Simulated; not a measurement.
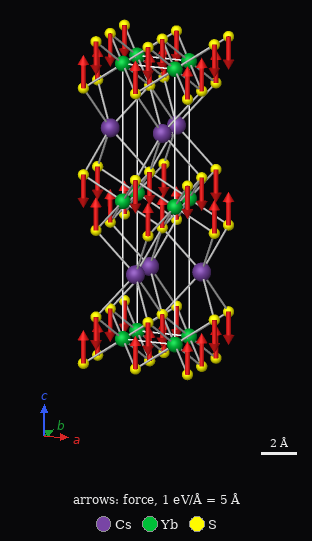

Starting geometry of crystalline CsYbS2 (a generated structure, set up in P6_3/mmc) with the computed forces as red arrows. Style: ball-and-stick. Shown: the cell of the calculation, reduced to other axes, slightly off an axis. Lengths and directions refer to the drawn axes.

The start is a swapped structure.

The calculation used DFT, PAW plane waves, r2SCAN.

The input:
```yaml
crystal:
  lattice:
    - [2.021245, 3.500897, 0.0]
    - [-2.021245, 3.500897, 0.0]
    - [0.0, 0.0, 16.065249]
  atoms:
    - { symbol: Cs, position: [0.3333, 0.3334, 0.25] }
    - { symbol: Cs, position: [0.6666, 0.6667, 0.75] }
    - { symbol: Yb, position: [0.0, 0.0, 0.0] }
    - { symbol: Yb, position: [0.0, 0.0, 0.5] }
    - { symbol: S, position: [0.3333, 0.3334, 0.59251] }
    - { symbol: S, position: [0.6666, 0.6667, 0.09251] }
    - { symbol: S, position: [0.3333, 0.3334, 0.90749] }
    - { symbol: S, position: [0.6667, 0.6667, 0.40749] }
kpoints:
  mp_grid: { grid: [7, 7, 2], shift: [0, 0, 0] }
magnetization:
  spin_polarized: false
scf:
  occupations: { method: cold, width: 0.0269 }
  lower_state_search: "off"
hamiltonian:
  pseudopotentials: { kind: paw }
  xc: r2scan
basis:
  ecutwfc: 500
  fft_grid_basis: typed
relax:
  max_steps: 80
  cell: { p_target: 0.0 }
  f_tol: 0.03
output:
  forces: true
  stress: true
  eigenvalues: true
  bader: true
  populations: true
  elf: true
  write_potential: true
  volumetric_format: npy
  dos:
    e_range: [-12, 8]
    de: 0.05
    projected: { site_lists: { Cs: [Cs], S: [S], Yb: [Yb] } }
checkpoint:
  read: saved_state
```

Launched with:
```bash
dft run input.yaml --threads 2 --pin off --max-ram 2560MiB --backend cpu --events-out ev --progress --plain --runs-dir out
```

> What follows when this structure is relaxed?

It isn't relaxed: the largest force vector, on S atoms, is 0.39 eV/Å. The atoms end up moving mostly along the starting forces (cosine between the two patterns 1.00). The largest moves relative to the cell, 0.052 Å, are those of S5, S6, S7 and S8. S8 goes along +c. Cs and Yb stay in place. The drawn cell changes as follows: a = b 4.042 → 4.063 Å (+0.5 %), c 16.065 → 15.958 Å (−0.7 %); the volume changes by +0.4 %. Near-neighbour distances that change, for instance: Cs1–S6 3.442 → 3.476 Å, Yb3–S6 2.767 → 2.745 Å. The space group stays P6_3/mmc (No. 194). Over 3 accepted moves (5 points after the start) the energy falls by 5.4 meV per atom. The largest force component goes from 0.39 to 0.00042 eV/Å. Pressure: −0.38 GPa at the start and 0.00 GPa at the end. The line search rejected the trial step at point 1 of the run, counted from 0. The SCF was repeated once at an unchanged geometry on a basis and grid sized afresh for the cell, which shifted the energy by less than 0.05 meV per atom at most. Cost: 8.5 min on 2 threads of Arm Neoverse V2, on a shared host, peak memory 1.2 GiB.

Limits of the set-up: 4f states are treated without a Hubbard U.
